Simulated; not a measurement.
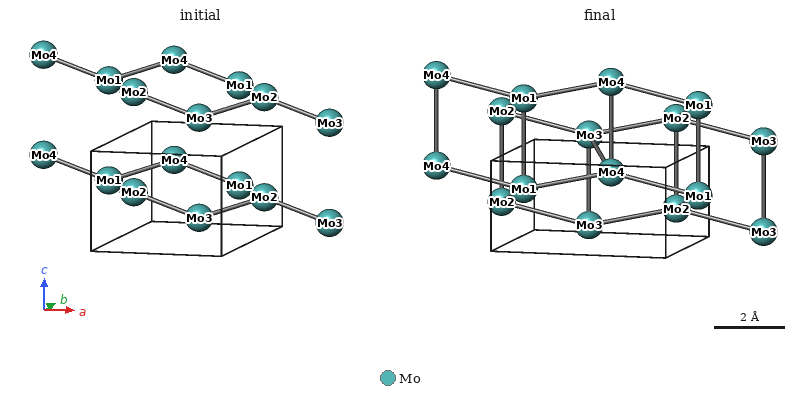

The structure of solid Mo (built on the N_62 type) (coarse preliminary run) before (left) and after (right) a relaxation, at one scale.

The picture is a ball-and-stick view of the cell of the calculation, repeated 1 × 1 × 2 with one cell outlined, seen slightly off an axis.

Case: N type (Pnma, No. 62).

Computed with DFT PBE, scalar-relativistic, plane waves, PAW.

The input:
```yaml
crystal:
  lattice:
    - [3.909409297, 0.0, 0.0]
    - [0.0, 6.4811074743, 0.0]
    - [0.0, 0.0, 2.9149754308]
  atoms:
    - { symbol: Mo, position: [0.0205, 0.25, 0.6348] }
    - { symbol: Mo, position: [0.9795, 0.75, 0.3652] }
    - { symbol: Mo, position: [0.4795, 0.75, 0.1348] }
    - { symbol: Mo, position: [0.5205, 0.25, 0.8652] }
basis:
  ecutwfc: 420
kpoints:
  mp_grid: { grid: [4, 4, 6] }
hamiltonian:
  xc: pbe
scf:
  occupations: { method: gaussian, width: 0.1 }
  lower_state_search: "off"
output:
  forces: true
  stress: true
  eigenvalues: true
relax:
  adjacent_minimum: "off"
  f_tol: 0.04
  max_steps: 70
  cell: { stress_tol: 0.4 }
```

**What changed between the two?**

After 14 accepted moves (18 points after the start) the energy has fallen by 2292 meV per atom. The largest force component goes from 4.6 to 0.012 eV/Å. The pressure goes from 35.06 to 0.26 GPa. The line search rejected the trial steps at points 9, 11 of the run, counted from 0. The SCF was repeated twice at an unchanged geometry on a basis and grid sized afresh for the cell, which shifted the energy by 37.9 meV per atom at most. The largest moves relative to the cell, 0.55 Å, are those of Mo1, Mo2, Mo3 and Mo4. Mo3 goes along −a. The volume changes by −13.4 %, with a 3.909 → 5.230 Å (+33.8 %), b 6.481 → 4.641 Å (−28.4 %), c 2.915 → 2.635 Å (−9.6 %). Among the contacts that change: Mo1–Mo3 3.981 → 2.970 Å, Mo1–Mo4 2.067 → 2.679 Å, Mo1–Mo2 3.338 → 2.765 Å, Mo1–Mo4 (another image) 2.975 → 3.326 Å. New near contacts form: Mo1–Mo2 (3.34 → 2.77 Å), Mo3–Mo4 (3.34 → 2.77 Å). Bond angles that change, for instance: Mo4–Mo1–Mo4 142.1° → 155.0°. The space group stays Pnma (No. 62). The run took about 90 core-seconds on a shared host.

Limits of the set-up: the k-point mesh may be coarse for a cell with partly filled bands.
